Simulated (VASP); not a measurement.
## Energy of Ge along a strain of the cell

System: Ge (I4₁/amd, 2 atoms in the cell).
Method: DFT, PBE, plane waves, PAW (VASP 6.6.1).

The 6 runs differ only in the geometry, by a strain of the cell at fixed fractional positions. Against run 4, the strain is εzz = η. The structure was built on a prototype by a generator. The geometry comes from this level: r2SCAN (a point of a series of strains).

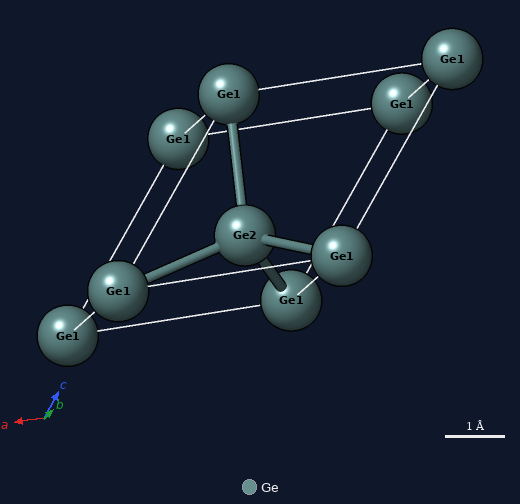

Figure 1. The structure of run 4 (ball-and-stick view of the reduced cell, seen at an oblique angle; atoms are numbered from 1 in the order of the input).

### INCAR of run 4
```
ENCUT = 520.000000
SIGMA = 0.020000
EDIFF = 1.00e-07
GGA = PE
PREC = Accurate
IBRION = -1
ISIF = 2
ISMEAR = -1
NBANDS = 21
NELM = 120
NSW = 0
LASPH = .TRUE.
LCHARG = .FALSE.
LWAVE = .FALSE.
LREAL = .FALSE.
```

### KPOINTS of run 4
```
KPOINTS created by Atomic Simulation Environment
0
Gamma
8 8 8
0 0 0
```

### KPOINTS_OPT of run 4
```
special points
6
Reciprocal
0.0000000000 0.0000000000 0.0000000000 1
0.5000000000 0.0000000000 0.5000000000 1
0.6250000000 0.2500000000 0.6250000000 1
0.3750000000 0.3750000000 0.7500000000 1
0.5000000000 0.5000000000 0.5000000000 1
0.5000000000 0.2500000000 0.7500000000 1
```

### POSCAR of run 4
```
Ge
 1.0000000000000000
     0.0000000000000000    2.8368735120999999    2.8085047770000000
     2.8368735120999999    0.0000000000000000    2.8085047770000000
     2.8368735120999999    2.8368735120999999    0.0000000000000000
 Ge
   2
Cartesian
  0.0000000000000000  0.0000000000000000  0.0000000000000000
  1.4184367560500000  1.4184367560500000  1.4042523885000000
```

Command:
```bash
mpirun -np 1 vasp_std
```

Lattice vectors (Å) and fractional positions of run 4:
```
   0.000000    2.836874    2.808505
   2.836874    0.000000    2.808505
   2.836874    2.836874    0.000000
Ge  0.000000  0.000000  0.000000
Ge  0.250000  0.250000  0.250000
```

Run 2 differs from it as follows:
```diff
-     0.0000000000000000    2.8368735120999999    2.8085047770000000
-     2.8368735120999999    0.0000000000000000    2.8085047770000000
+     0.0000000000000000    2.8368735120999999    2.7517673067000001
+     2.8368735120999999    0.0000000000000000    2.7517673067000001
-  1.4184367560500000  1.4184367560500000  1.4042523885000000
+  1.4184367560500000  1.4184367560500000  1.3758836533500001
```

### Results, with one run withheld

```tsv
run	strain parameter η (%)	free energy per atom, from the lowest run given (meV)	pressure (GPa)
1	−3.0303	36.35	6.14
2	−2.0202	?	?
3	−1.0101	17.24	4.40
4	0.0000	10.42	3.63
5	2.0202	1.83	2.21
6	3.0303	0.00	1.54
```

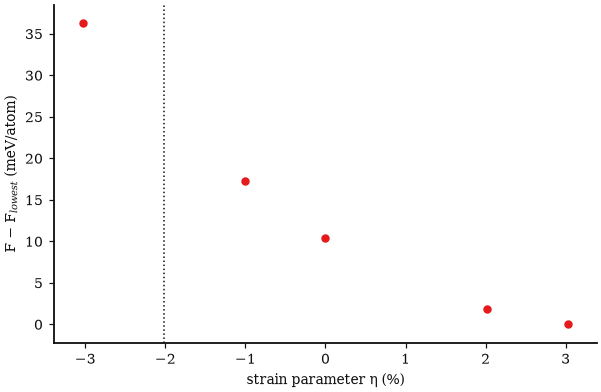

Figure 2. Free energy per atom of the runs given; the dotted line marks run 2.

Fit the runs given and predict run 2.

A cubic polynomial in the coordinate, fitted to the 5 runs given, misses them by at most 0.01 meV per atom. With x = η − 0.2020, it reads F = 9.2468 − 5.5708 x + 0.84001 x² − 0.0094477 x³ (meV per atom). At run 2 it gives 25.88 meV per atom, and the run itself gives 25.87. The fit has no minimum inside this range.

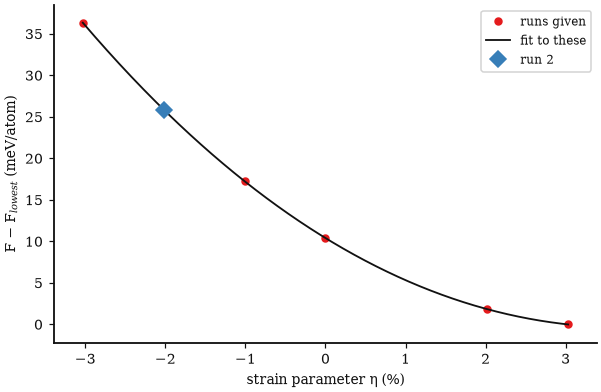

Figure 3. The fit and the withheld run.

### OSZICAR and lines of OUTCAR (run 2)
```
N       E                     dE             d eps       ncg     rms          rms(c)
DAV:   1     0.190491499201E+03    0.19049E+03   -0.14545E+04  2765   0.369E+03
DAV:   2     0.187752441566E+02   -0.17172E+03   -0.16600E+03  2483   0.624E+02
DAV:   3    -0.814209508210E+01   -0.26917E+02   -0.26740E+02  2848   0.142E+02
DAV:   4    -0.904588089465E+01   -0.90379E+00   -0.90339E+00  2808   0.308E+01
DAV:   5    -0.906083926980E+01   -0.14958E-01   -0.14958E-01  2848   0.436E+00    0.330E+00
DAV:   6    -0.899697522411E+01    0.63864E-01   -0.22792E-02  2844   0.142E+00    0.196E+00
DAV:   7    -0.896380553370E+01    0.33170E-01   -0.51713E-02  2824   0.199E+00    0.150E-01
[...]
DAV:   1     0.180134084169E+04   -0.63281E+04      277
DAV:   2     0.805279369109E+03   -0.99606E+03      252
DAV:   3     0.652490407770E+03   -0.15279E+03      287
DAV:   4     0.647635216968E+03   -0.48552E+01      297
DAV:   5     0.647558155468E+03   -0.77061E-01      287
DAV:   6     0.647556078364E+03   -0.20771E-02      292
DAV:   7     0.647555991143E+03   -0.87221E-04      297
DAV:   8     0.647555986703E+03   -0.44397E-05      297
DAV:   9     0.647555986455E+03   -0.24846E-06      291
DAV:  10     0.647555986444E+03   -0.10647E-07      201
[... from OUTCAR:]
   NELECT =      28.0000    total number of electrons
 E-fermi :   5.3878
  free  energy   TOTEN  =        -8.9657142912 eV
  energy  without entropy=       -8.9655893029  energy(sigma->0) =       -8.96565180
```

Time and hardware: 6 timed runs behind this (PBE single point; inputs of 2 atoms) needed 41 to 53 s of wall time each (median 50 s), on one MPI rank of Intel Xeon Platinum 8488C. The hosts were shared with other jobs.
